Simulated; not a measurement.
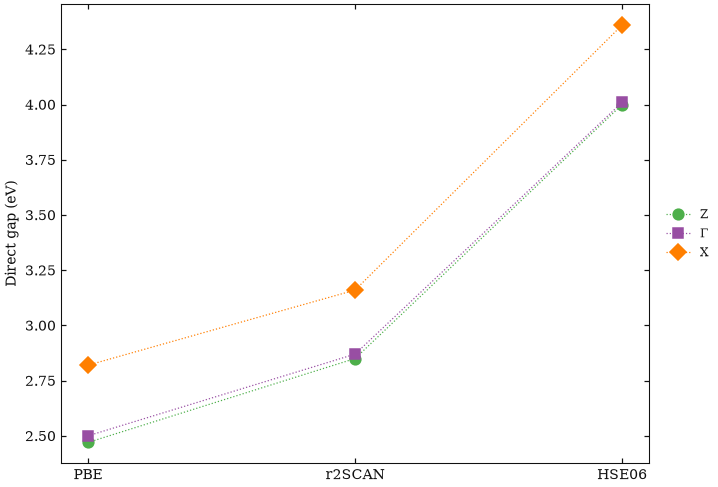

Direct gap at each named k point, by several methods on one cell of ZrTiO₄, space group P-4m2 (No. 115), 6 atoms in the cell, relaxed with r2SCAN; a = 3.490 Å, c = 5.208 Å (tetragonal axes). All runs are without spin-orbit coupling and carry no moments. The cell is at 5 GPa in PBE. The smallest gap is indirect or lies off these points.

| method | program | Z (eV) | Γ (eV) | X (eV) |
| --- | --- | --- | --- | --- |
| PBE | unnamed code | 2.47 | 2.50 | 2.82 |
| r2SCAN | unnamed code | 2.85 | 2.87 | 3.16 |
| HSE06 | unnamed code | 4.00 | 4.01 | 4.36 |

**Estimate the PBE0 values. It was run as: PBE0, built-in PAW set, 4×4×4 k mesh, 420 eV cutoff, fixed occupations.**

PBE0 keeps the long-range exact exchange that HSE06 screens off, so it lies above HSE06, here by 0.75 eV at Z. PBE0 gives 4.75 eV at Z, 4.77 eV at Γ and 5.12 eV at X, which is +2.28 eV from PBE at Z.

**Does PBE0 open these direct gaps by one amount over PBE?**

The shifts are +2.28 eV at Z, +2.27 eV at Γ and +2.30 eV at X, and at points that aren't plotted +2.35 eV (R), +2.38 eV (M) and +2.33 eV (A): over the named points that both runs hold, a spread of 0.11 eV on a mean of 2.32 eV, so one shift describes them well.

**How do the methods rank at Z?**

From low to high: PBE 2.47, r2SCAN 2.85, HSE06 4.00, PBE0 4.75 eV.

Settings. PBE: built-in PAW set, 8×8×6 k mesh, 420 eV cutoff, Fermi-Dirac smearing of 0.02 eV. r2SCAN: built-in PAW set, 8×8×6 k mesh, 500 eV cutoff, fixed occupations. HSE06: built-in PAW set, 4×4×4 k mesh, 420 eV cutoff, fixed occupations.

The cell was built by a generator and needn't be a form met in nature. r2SCAN, HSE06 and PBE0: the PAW data sets were made with another functional. LDA, GGA and most meta-GGA functionals understate gaps. HSE06 and PBE0: the k mesh is coarse, so the values aren't converged, least of all with exact exchange. Over all k points computed the smallest gap is 2.43 eV in PBE, 2.81 eV in r2SCAN, 3.95 eV in HSE06 and 4.70 eV in PBE0.

Wall times with 6 atoms in the input: PBE band structure, 4.9 s; r2SCAN single point, 8.6 s; PBE0 single point, 42 s; HSE06 single point, 43 s. They ran on 4 threads of Arm Neoverse V1. Launch command: `dft run input.yaml --threads 4 --pin off --max-ram 6451MiB --backend cpu --events-out ev --progress --plain --runs-dir out`. This isn't a like-for-like benchmark. The hosts were shared with other jobs. The program was a development build.
